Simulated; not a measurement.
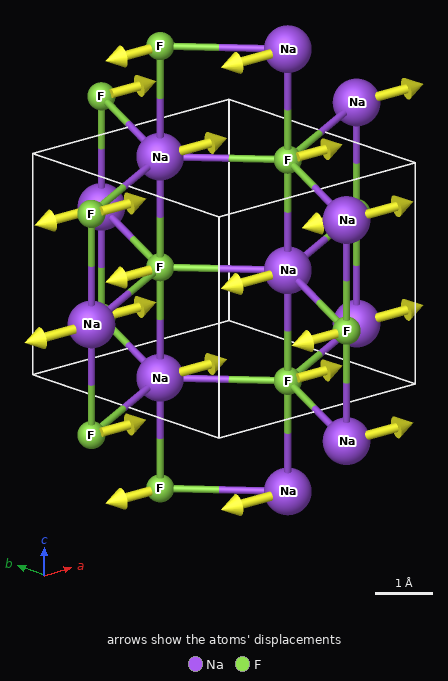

One vibrational mode of crystalline NaF (a generated structure) at the zone centre. The yellow arrows are the displacements of the atoms (eigenvector over the root of the mass), of arbitrary overall length and sign. Style: ball-and-stick. Shown: the cell of the calculation, from a free direction.

Computed with DFT PBE, scalar-relativistic, plane waves, PAW.

Input file:
```yaml
crystal:
  lattice:
    - [3.9423876846, 0.0, 0.0]
    - [-1.9711938423, 3.4142078864, 0.0]
    - [0.0, 0.0, 4.6557175721]
  atoms:
    - { symbol: Na, position: [0.3333333333, 0.6666666667, 1.0] }
    - { symbol: Na, position: [0.6666666667, 0.3333333333, 0.5] }
    - { symbol: F, position: [0.6666666667, 0.3333333333, 0.0] }
    - { symbol: F, position: [0.3333333333, 0.6666666667, 0.5] }
basis:
  ecutwfc: 420
kpoints:
  mp_grid: { grid: [10, 10, 6] }
hamiltonian:
  xc: pbe
scf:
  occupations: { method: fixed }
output:
  eigenvalues: true
phonons:
  method: dfpt
  dielectric: true
  rigid_motions: translations
  eigenvectors: true
  qmesh: [2, 2, 2]
  temperatures: { t_max: 1000, t_step: 100 }
  qpath:
    path:
      - [[0.0, 0.0, 0.0], [0.5, 0.0, 0.0], [0.33333333, 0.33333333, 0.0], [0.0, 0.0, 0.0], [0.0, 0.0, 0.5], [0.5, 0.0, 0.5], [0.33333333, 0.33333333, 0.5], [0.0, 0.0, 0.5]]
      - [[0.5, 0.0, 0.5], [0.5, 0.0, 0.0]]
      - [[0.33333333, 0.33333333, 0.5], [0.33333333, 0.33333333, 0.0]]
    npoints: 8
```

Launched with:
```bash
dft run input.yaml --threads 1 --pin off --max-ram 2048MiB --backend cpu --events-out ev --progress --plain --runs-dir out
```

Frequencies are those without the non-analytic (LO–TO) term.

Give the symmetry, activity and frequency of this mode.

Answer. This is the E₂g mode (doubly degenerate; one member of the set is drawn) at 4.26 THz, the lowest optical level, Raman-active by symmetry. All motion is along a; atoms of one kind move against one another, with no net shift of any sublattice; it mainly bends the F–Na bonds; the kinetic energy is shared as Na 60 %, F 40 %.

The PBE phonon run behind this took 3.2 min on one thread of Intel Xeon 6975P-C (Granite Rapids), with a peak memory of 0.99 GiB. The host was shared with other jobs. The program was a development build.
